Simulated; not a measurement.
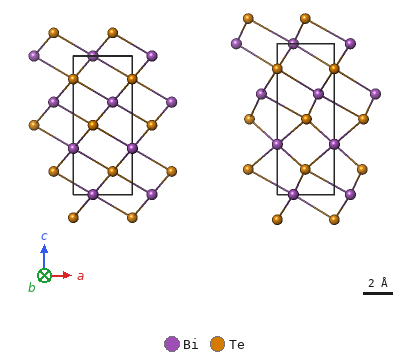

Two geometries of a crystal of BiTe (built on the cinnabar_154 type) (coarse preliminary run), drawn at one scale. One is the start of a relaxation, the other its converged end. The picture is a ball-and-stick view of the cell of the calculation, seen along the b axis.

All numbers below come from DFT PBE, scalar-relativistic, plane waves, PAW. (plane-wave cutoff 420 eV; k-point mesh 6 × 6 × 2; occupations gaussian; smearing width 0.1 eV; no spin polarisation; cell and atoms relaxed; force threshold 0.04 eV/Å; at most 70 steps)

> Which one is relaxed?

The left one is the relaxed one. Case: cinnabar type (P3_221, No. 154). The largest moves relative to the cell, 0.86 Å, are those of Te atoms. Largest moves by element: Te 0.86 Å, Bi 0.26 Å. Cell: a = b 4.690 → 4.851 Å (+3.4 %), c 10.745 → 9.872 Å (−8.1 %). Volume −1.7 %. Near-neighbour distances that change, for instance: Bi–Te 2.679 → 3.249 Å, Bi–Te 3.719 → 3.248 Å, Bi–Te 3.501 → 3.249 Å. Bond angles that change, for instance: Bi–Te–Bi 156.6° → 180.0°, Bi–Te–Bi 104.7° → 83.4°, Te–Bi–Te 103.1° → 83.4°. The space group (tolerance 0.01 Å) goes from P3_221 (No. 154) to R-3m (No. 166). After 8 accepted moves (10 points after the start) the energy has fallen by 4.359 eV per cell of the calculation. Largest force component: 4.1 eV/Å at the start, 0.0033 eV/Å at the end. Pressure: 11.27 GPa at the start and 0.00 GPa at the end. The line search rejected the trial step at point 6 of the run, counted from 0. At 1 point the geometry stayed and the basis and grid were re-selected for the new cell (energy shift of 0.2 meV per cell of the calculation at most each time).

The PBE cell relaxation behind this (6 atoms in its input) took 72 s on one thread of Intel Xeon 6975P-C (Granite Rapids), with a peak memory of 0.51 GiB. The command was `dft run input.yaml --threads 1 --pin off --max-ram 2560MiB --backend cpu --events-out ev --progress --plain --runs-dir out`. The host was shared, and the program was a development build.
